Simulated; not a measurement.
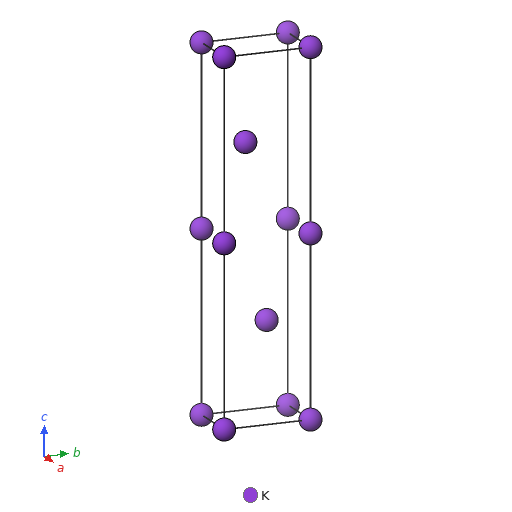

System: K, space group P6_3/mmc (No. 194). The picture shows the conventional cell.

The given structure:
```
K
1.0
     4.65494    0.00000    0.00000
    -2.32747    4.03130    0.00000
     0.00000    0.00000   15.20303
K
4
Cartesian
  0.0000 0.0000 0.0000
  0.0000 0.0000 7.6015
  0.0000 2.6875 3.8008
  2.3275 1.3438 11.4023
```

Method: plane-wave DFT, scalar-relativistic PAW made under PBE with cores redone for the functional, no dispersion; the given relaxed cell is scaled uniformly, energy at zero smearing counts from the unscaled cell, pressure at the given Fermi-Dirac smearing is positive in compression. Level: PBEsol, no spin polarisation.

| setting | value |
| --- | --- |
| wave cutoff | 420 eV |
| smearing width | 0.1 eV |
| k mesh | 9×9×3 |

V(given) is 71.32 Å³/atom.

Describe the result: the energy change per atom against V/V(given). The V/V(given) takes the values 0.88, 0.92, 0.96, 1.00, 1.04, 1.08, 1.12.

A third-order Birch–Murnaghan fit gives V0 = 71.09 Å³/atom, B0 = 3.7 GPa and B′ = 3.7. The energy change per atom is 13.67 meV at V/V(given) 0.88 and 10.42 meV at 1.12; the lowest computed point is at V/V(given) 1.00 (0.00 meV), and no other minimum shows.

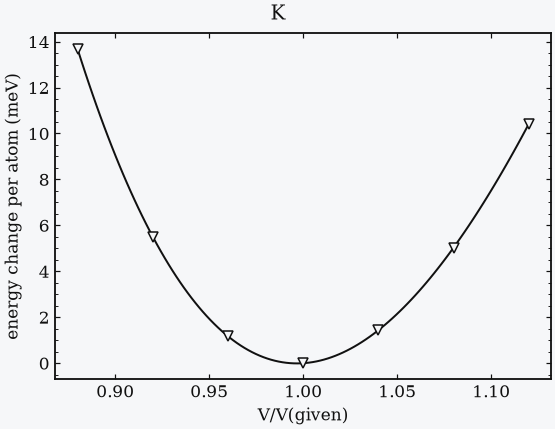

Run times: 7 timed runs behind this (PBEsol equation of state; inputs of 4 atoms) needed 2.6 to 3.2 s of wall time each (median 3 s), on 2 threads (processor not recorded). The program was a development build.
